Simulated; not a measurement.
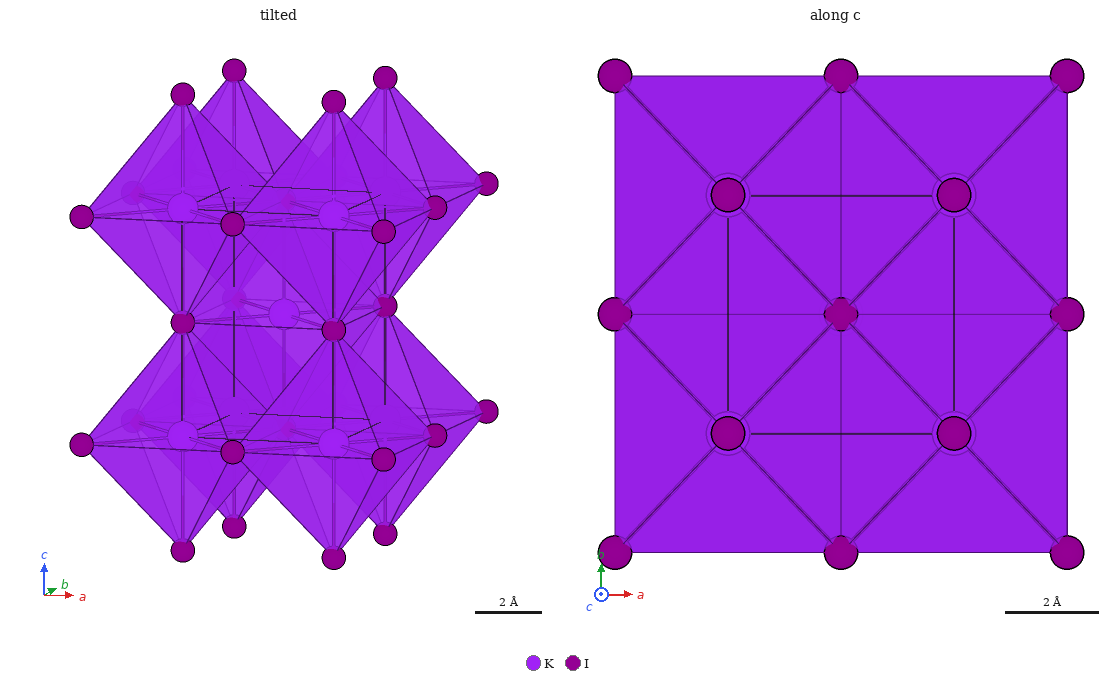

Polyhedral drawing of the structure, looking slightly off an axis and along the c axis. One conventional unit cell is framed, with atoms on its boundary repeated. Some neighbours outside the box are added.

KI, space group Immm (No. 71), a = 4.880 Å, b = 5.145 Å, c = 7.089 Å, α = 90.00°, β = 90.00°, γ = 90.00°. Origin of the cell: a structure type filled with these elements by a generator (whether the compound takes this form wasn't checked). The cell was then strained or its atoms displaced on purpose. It went into a calculation with the program.

This one geometry was computed with an electronic-structure code (DFT, plane waves, PAW) at three levels of theory: HSE06, PBE and r2SCAN. It was relaxed with r2SCAN and then strained.

**How does the band gap change with the level of theory?**

PBE: a gap of 3.86 eV, direct; r2SCAN: a gap of 4.50 eV, direct; HSE06: a gap of 4.86 eV, direct.

**Collect the results in a table.**

| level | cutoff (eV) | k-mesh of the run's cell | gap (eV) | pressure (GPa) |
| --- | --- | --- | --- | --- |
| HSE06 | 420 | 4×4×4 | 4.86 | 0.3 |
| PBE | 420 | 6×6×6 | 3.86 | 0.5 |
| r2SCAN | 500 | 6×6×6 | 4.50 | 0.0 |

Gaps are taken on the k-mesh, the band path or extra points of each run.

Wall-clock times with 2 atoms in the input: PBE single point, 1.5 s; r2SCAN single point, 3.7 s; HSE06 single point, 25 s. They ran on 4 threads (processor not recorded). Each time covers all that its run computed. The program was a development build.
